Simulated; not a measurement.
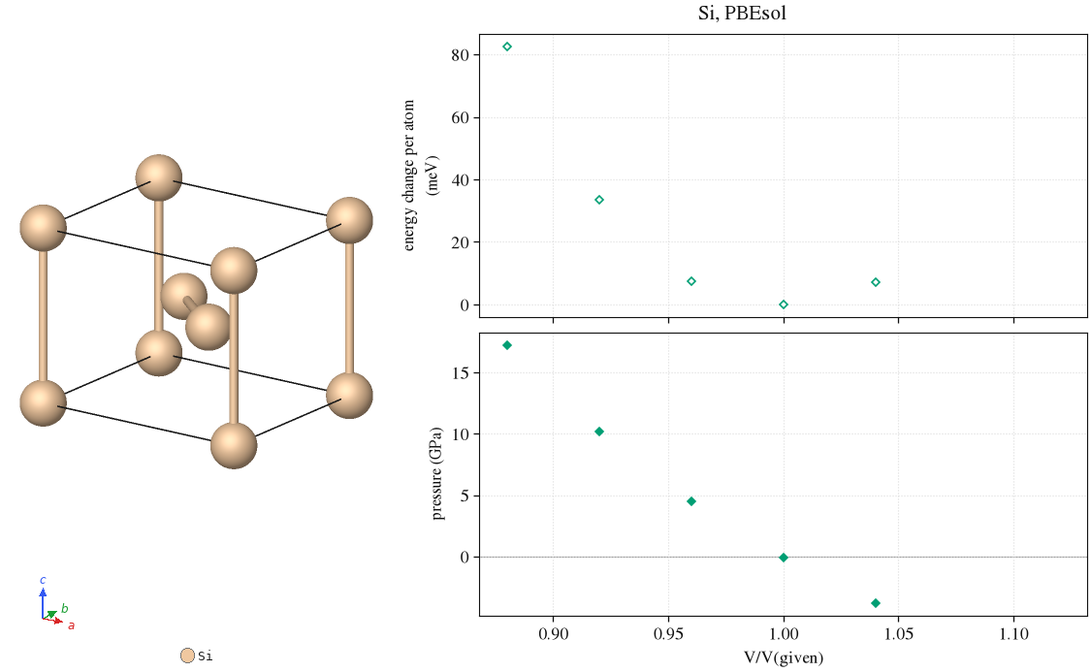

The figure shows the energy change per atom and pressure against V/V(given) for Si, space group P6/mmm (No. 191). The conventional cell is drawn beside the plot.

Structure:
```xyz
3
Lattice="4.4308 0.0000 0.0000 -2.2154 3.8372 0.0000 0.0000 0.0000 2.5463" Properties=species:S:1:pos:R:3 pbc="T T T"
Si    2.2154    3.8372    0.0000
Si    0.0000    2.5581    1.2731
Si    2.2154    1.2791    1.2731
```

Computed with an electronic-structure code: plane-wave DFT, scalar-relativistic PAW made under PBE with cores redone for the functional, no dispersion; the given relaxed cell is scaled uniformly, energy at zero smearing counts from the unscaled cell, pressure at the given Fermi-Dirac smearing is positive in compression. Level: PBEsol, no spin polarisation.

| setting | value |
| --- | --- |
| wave cutoff | 420 eV |
| smearing width | 0.1 eV |
| k mesh | 9×9×14 |

V(given) is 14.43 Å³/atom.

The points at V/V(given) 1.08 and 1.12 are left out of the plot. What values does the calculation give there?

| V/V(given) | energy change per atom (meV) | pressure (GPa) |
| --- | --- | --- |
| 1.08 | 26.44 | −6.74 |
| 1.12 | 55.36 | −9.14 |

Cost: 7 timed runs behind this (PBEsol equation of state; inputs of 3 atoms) needed 1.6 to 2.4 s of wall time each (median 1.7 s), on 2 threads of Arm Neoverse V1. The hosts were shared, so the times are rough. The program was a development build.
